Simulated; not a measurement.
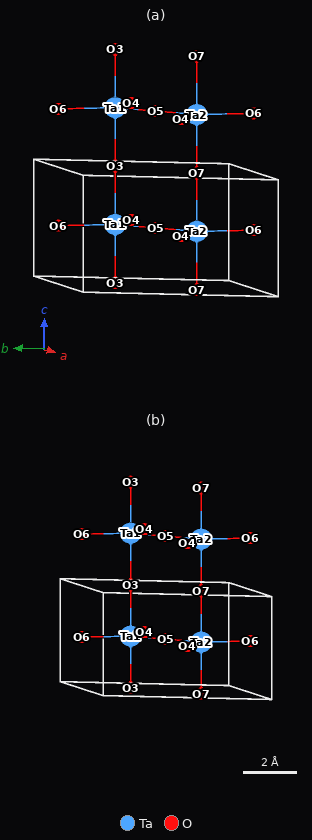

The structure of crystalline Ta2O5 (a generated structure, set up in P6/mmm) (coarse preliminary run) before (top) and after (bottom) a relaxation, at one scale.

The picture is a ball-and-stick view of the cell of the calculation, repeated 1 × 1 × 2 with one cell outlined, seen from a free direction.

Computed with DFT PBE, scalar-relativistic, plane waves, PAW.

The input:
```yaml
crystal:
  lattice:
    - [7.66307906, 0.0, 0.0]
    - [-3.83153953, 6.63642114, 0.0]
    - [0.0, 0.0, 4.42790181]
  atoms:
    - { symbol: Ta, position: [0.33333333, 0.66666667, 0.5] }
    - { symbol: Ta, position: [0.66666667, 0.33333333, 0.5] }
    - { symbol: O, position: [0.33333333, 0.66666667, 0.0] }
    - { symbol: O, position: [0.0, 0.5, 0.5] }
    - { symbol: O, position: [0.5, 0.5, 0.5] }
    - { symbol: O, position: [0.5, 0.0, 0.5] }
    - { symbol: O, position: [0.66666667, 0.33333333, 0.0] }
basis:
  ecutwfc: 420
kpoints:
  mp_grid: { grid: [3, 3, 4] }
hamiltonian:
  xc: pbe
scf:
  occupations: { method: gaussian, width: 0.1 }
  lower_state_search: "off"
output:
  forces: true
  stress: true
  eigenvalues: true
relax:
  adjacent_minimum: "off"
  f_tol: 0.04
  max_steps: 70
  cell: { stress_tol: 0.4 }
```

Launched with:
```bash
dft run input.yaml --threads 1 --pin off --max-ram 2560MiB --backend cpu --events-out ev --progress --plain --runs-dir out
```

What changed between the two?

The atoms keep their places relative to the cell (all moves are under 0.005 Å). The volume changes by −34.3 %, with a = b 7.663 → 6.619 Å (−13.6 %), c 4.428 → 3.901 Å (−11.9 %). Some distances before and after: Ta1–O4 2.212 → 1.911 Å, Ta1–O3 2.214 → 1.951 Å. The space group stays P6/mmm (No. 191). After 5 accepted moves (7 points after the start) the energy has fallen by 1182 meV per atom. All forces vanish by symmetry, so only the cell relaxes. The pressure goes from −23.53 to 0.00 GPa. The SCF was repeated twice at an unchanged geometry on a basis and grid sized afresh for the cell, which shifted the energy by 4.1 meV per atom at most. Cost: 24 s on 1 thread of AMD EPYC 7R43 64-Core Processor (Zen 3) (shared host), peak memory 0.5 GiB.
